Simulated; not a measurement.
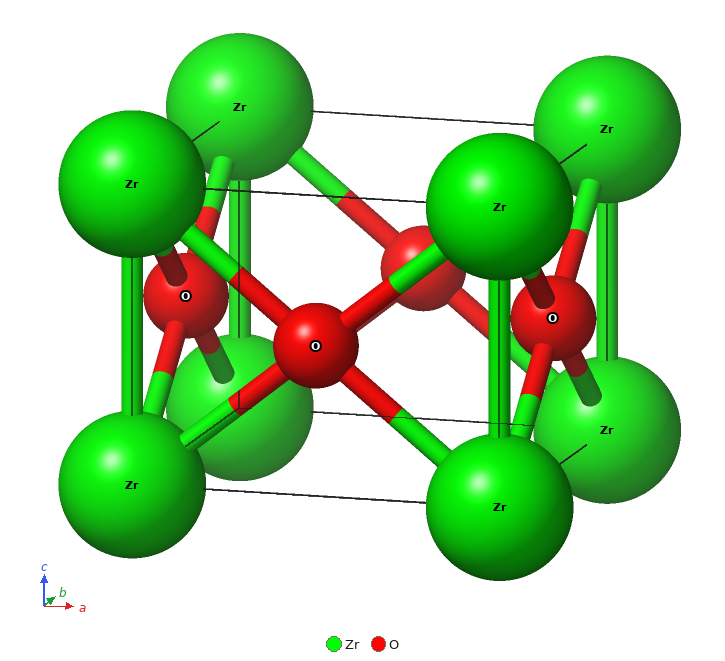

This ball-and-stick model is shown slightly off an axis. Thin lines show the conventional unit cell, with boundary atoms drawn in all their periodic places. Cell: a = 3.50 Å, b = 3.50 Å, c = 2.81 Å, α = 90.00°, β = 90.00°, γ = 90.00°.

Provenance: a random cell made by a generator, so it need not be a real form of the compound. Earlier steps of the study may have refined or changed the cell and positions. It went into a calculation with the program.

Notes on the structure:

Answer. Chemical formula ZrO2. Symmetry: P4/mmm (No. 123), primitive tetragonal lattice. The cell comprises 1 formula unit: 1 Zr, 2 O. Zr is coordinated by eight O and two Zr (about 2.2 Å to O, 2.8 Å to Zr). Each O has four Zr in a distorted square planar arrangement at about 2.2 Å. Not all metal-metal contacts are counted. The bonds build a three-dimensional framework.

The numbers come from an electronic-structure code, DFT PBE, scalar-relativistic, plane waves, PAW, using a kinetic-energy cutoff of 420 eV, Brillouin-zone sampling on a 14×14×16 mesh, Gaussian smearing of 0.1 eV, no spin polarisation.

Predict the gap.

Answer. A metal: bands cross the Fermi level.

How are the electrons shared out in a Bader analysis?

Answer. Zr +2.48 e; O -1.24 e.

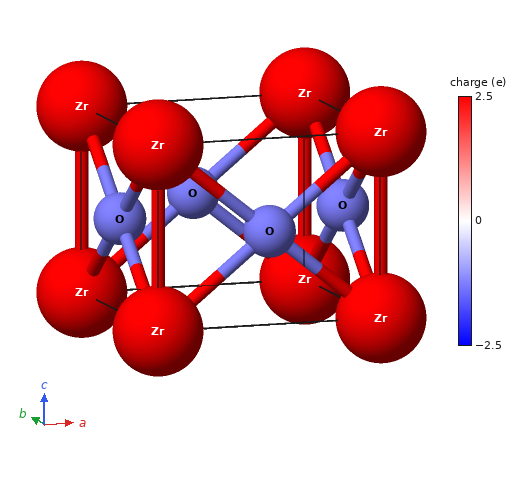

The atoms coloured by those charges. The run's cell of 3 atoms is drawn.

Does the calculation find this structure at rest?

Answer. Yes. All forces vanish to within 0.01 eV/Å. The pressure is 0.0 GPa, close to zero.

Cost: the PBE single point behind this (3 atoms in its input) took 36 s of wall time on one thread of Arm Neoverse V1, with a peak memory of 0.46 GiB. Launch command: `dft run input.yaml --threads 1 --pin off --max-ram 2560MiB --backend cpu --events-out ev --progress --plain --runs-dir out`. The host was shared with other jobs. The program was a development build.
